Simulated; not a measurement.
**Energy of P along an even scaling of the cell**

System: P (Fd-3m, 2 atoms in the cell).
Method: DFT, PBEsol, plane waves (420 eV) with PAW, scalar-relativistic, no spin polarisation.

The 6 runs differ only in the geometry, by an even scaling of the cell at fixed fractional positions.

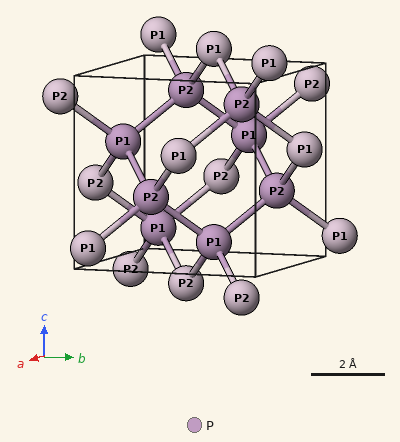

Figure 1. The structure of run 4 (ball-and-stick view of the cell 4 times as large as that of the calculation, set on its symmetry axes, seen slightly off an axis; neighbours outside the cell are drawn fainter; atoms are numbered from 1 in the order of the input).

## Input of run 4
```yaml
crystal:
  lattice:
    - [0.0, 2.6869937657, 2.6869937657]
    - [2.6869937657, 0.0, 2.6869937657]
    - [2.6869937657, 2.6869937657, 0.0]
  atoms:
    - { symbol: P, position: [0.125, 0.125, 0.125] }
    - { symbol: P, position: [0.875, 0.875, 0.875] }
hamiltonian:
  xc: pbesol
  pseudopotentials:
    kind: paw
    paw:
      P: "pseudopotentials/P.paw"
basis:
  ecutwfc: 420
  fft_grid_basis: typed
kpoints:
  mp_grid: { grid: [17, 17, 17], shift: [0, 0, 0] }
magnetization:
  spin_polarized: false
scf:
  occupations: { method: fermi_dirac, width: 0.1 }
output:
  stress: true
```

Lattice vectors (Å) and fractional positions of run 4:
```
   0.000000    2.686994    2.686994
   2.686994    0.000000    2.686994
   2.686994    2.686994    0.000000
P   0.125000  0.125000  0.125000
P   0.875000  0.875000  0.875000
```

Run 5 differs from it as follows:
```diff
-    - [0.0, 2.6869937657, 2.6869937657]
-    - [2.6869937657, 0.0, 2.6869937657]
-    - [2.6869937657, 2.6869937657, 0.0]
+    - [0.0, 2.7568168249, 2.7568168249]
+    - [2.7568168249, 0.0, 2.7568168249]
+    - [2.7568168249, 2.7568168249, 0.0]
```

## Results, with one run withheld

| run | volume per atom (Å³) | free energy per atom, from the lowest run given (meV) | pressure (GPa) |
| --- | --- | --- | --- |
| 1 | 17.072 | 54.29 | 8.18 |
| 2 | 17.848 | 22.85 | 4.92 |
| 3 | 18.624 | 5.63 | 2.28 |
| 4 | 19.400 | 0.00 | 0.11 |
| 5 | 20.952 | ? | ? |
| 6 | 21.728 | 35.07 | −4.58 |

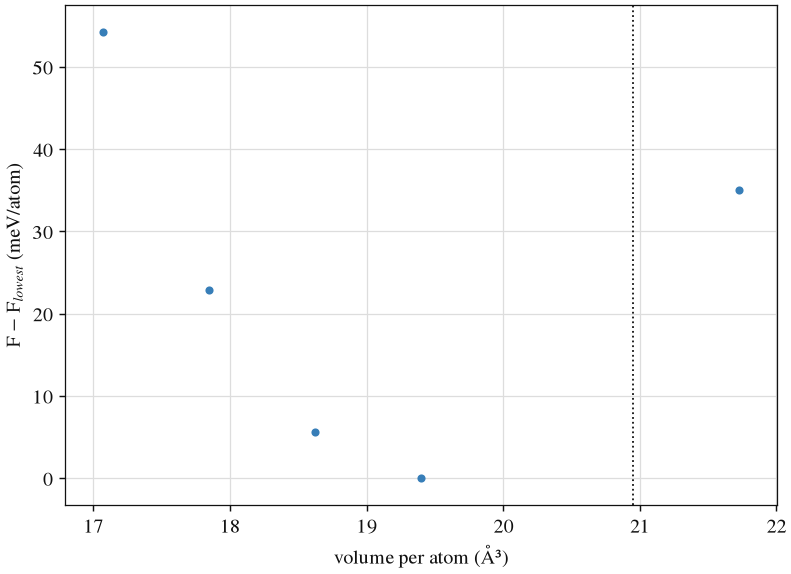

Figure 2. Free energy per atom of the runs given; the dotted line marks run 5.

Fit the runs given and predict run 5.

A cubic polynomial in V^(−2/3) (the Birch–Murnaghan form), fitted to the 5 runs given, misses them by at most 0.03 meV per atom. With x = V^(−2/3) − 0.14130 Å⁻², it reads F = 3.0956 + 2081.9 x + 3.494e+05 x² − 4.0685e+05 x³ (meV per atom). At run 5 it gives 16.25 meV per atom, and the run itself gives 16.04. The slope of the fit gives a pressure −dF/dV of −3.24 GPa there, and the run prints −3.25 GPa. The fit has its minimum at 19.436 Å³ per atom, where V d²F/dV² gives 49.5 GPa: the bulk modulus at this level, since symmetry fixes the shape and the positions.

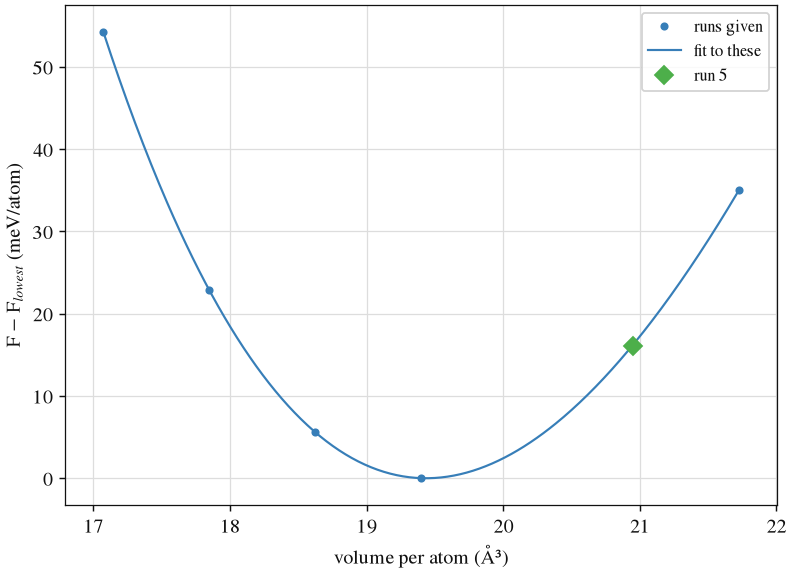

Figure 3. The fit and the withheld run.

## Output, shortened to warnings, some set-up lines, iterations and results (run 5)
```
Warning: [file] the record states the generating functional pbe (its physics header spells it `PBE`), which answers neither for hamiltonian.xc's functional nor for the pbesol family's — results may be inconsistent (PPs are generated against a specific XC)
Basis set: ecut = 420 eV, 869 PW (Γ)
Symmetry: 48 space group operations
k-points: 165 of 4913
Initial density: superposition of atomic densities (neutral atoms: chi_scale 0, normalization atom), corrected by the library's trained network
[...]
SCF iter   1: F=—  HF=-1479.003772 eV  |F-HF|=—  |Δ(HF+E_count)|=         —  Δρ=2.60e-3  dr2=3.02e-3  ethr=1.77e-3  ⟨swp⟩=6.7  Hψ=12380  notcnv=0
SCF iter   2: F=—  HF=-1479.003375 eV  |F-HF|=—  |Δ(HF+E_count)|=   3.98e-4  Δρ=1.57e-3  dr2=1.26e-3  ethr=3.02e-5  ⟨swp⟩=1.9  Hψ=3357  notcnv=0
SCF iter   3: F=—  HF=-1479.003219 eV  |F-HF|=—  |Δ(HF+E_count)|=   1.56e-4  Δρ=1.48e-4  dr2=1.18e-5  ethr=1.26e-5  ⟨swp⟩=2.4  Hψ=2362  notcnv=0
SCF iter   4: F=—  HF=-1479.003219 eV  |F-HF|=—  |Δ(HF+E_count)|=   2.22e-7  Δρ=3.28e-5  dr2=1.99e-7  ethr=1.18e-7  ⟨swp⟩=2.8  Hψ=2488  notcnv=0
SCF iter   5: F=-1479.003219 eV  HF=-1479.003219 eV  |F-HF|=1.26e-8  |Δ(HF+E_count)|=   4.18e-7  Δρ=7.18e-6  dr2=2.40e-8  ethr=1.99e-9  ⟨swp⟩=2.1  Hψ=2422  notcnv=0
SCF iter   6: F=-1479.003219 eV  HF=-1479.003219 eV  |F-HF|=3.17e-10  |Δ(HF+E_count)|=   8.51e-9  Δρ=2.10e-6  dr2=1.15e-9  ethr=2.40e-10  ⟨swp⟩=2.7  Hψ=5542  notcnv=0
SCF 1 converged in 6 iterations: F = -1479.003219 eV  dr2 = 1.15e-9
SCF converged after 6 iterations
Free energy (F): -1479.003219 eV
Harris-Foulkes:  -1479.003219 eV  (|F-HF|=3.17e-10)
Internal energy: -1478.963270 eV  (E = F + TS)
E sigma→0 (E₀):  -1478.983244 eV
Entropy (-TS):   -0.039950 eV (-19.975 meV/atom)
Fermi energy:    6.588968 eV
--- Per-component energies (eV) ---
  E_band       = 0.612181
  E_kinetic    = 136.225662
  E_local      = -137.678681  (includes V_loc(G=0)·N_el)
  E_nonlocal   = 68.163212
  E_hartree    = 33.837425
  E_xc         = -119.804654
  E_vxc        = -118.575405  (∫ρ·V_xc dr)
  E_paw        = -1108.088530  (= ΣΔE_a)
  E_vpaw       = -15.197249  (= ΣTr[D̂ρ^β])
  E_aug_tail   = 0.000007  (compensation charges beyond the density's cutoff)
  E_ewald      = -351.709902
  E_core_change = 0.092192  (= ΣΔE_core)
  E_smearing   = -0.039950  (= −TS)
  E_closure    = 0.000000  (closes the sum)
  Σ components = -1479.003219   (vs F -1479.003219, Δ=0.00e0)
--- Stress (GPa, compression-positive) ---
       -3.245805       0.000000      -0.000000
        0.000000      -3.245805      -0.000000
       -0.000000       0.000000      -3.245805
  P = ⅓ Tr σ = -3.2458 GPa (-32.458 kbar)
```

The program warns: the PAW datasets were made with another functional.

Run times: 6 timed runs behind this (PBEsol equation of state; inputs of 2 atoms) took 1.7 to 2.2 s of wall time each (median 2.1 s), on 2 threads (processor not recorded). The program was a development build.
